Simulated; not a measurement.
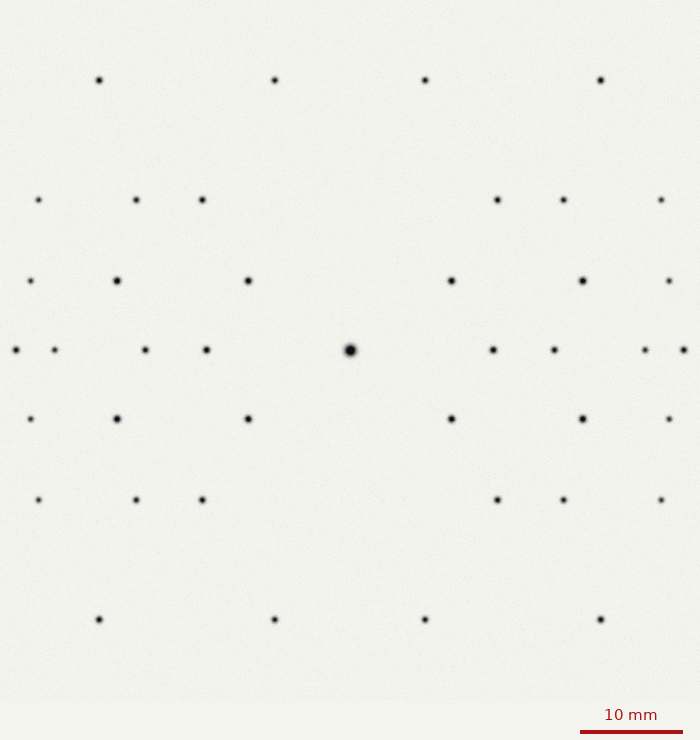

Simulated X-ray rotation photograph: Cu Kα radiation (λ = 1.5418 Å), cylindrical film of radius 30.0 mm unrolled, rotation axis vertical and normal to the beam, kinematic intensities without Lorentz or polarisation factors, the film spanning ±63° about the beam; spots down to d = 1.48 Å.

> What lattice repeat along the rotation axis do the layer lines give?

The first layer line lies 6.8 mm from the equator, so tan ν = 0.227, sin ν = 0.221 and the period is λ/sin ν = 6.97 Å. Further lines follow at 14.8, 26.6 mm.

The crystal is K, space group I4/mmm (No. 139), a = 4.68 Å, c = 6.97 Å. Structure: the geometry relaxed with DFT r2SCAN, scalar-relativistic, plane waves, PAW; the starting structure was generated, so it need not be a known form of this composition.

> About which axis was it rotated?

About [001], whose length in the conventional cell is 6.974 Å.

The r2SCAN cell relaxation behind this needed 67 s of wall time on one thread (processor not recorded). The program was a development build.
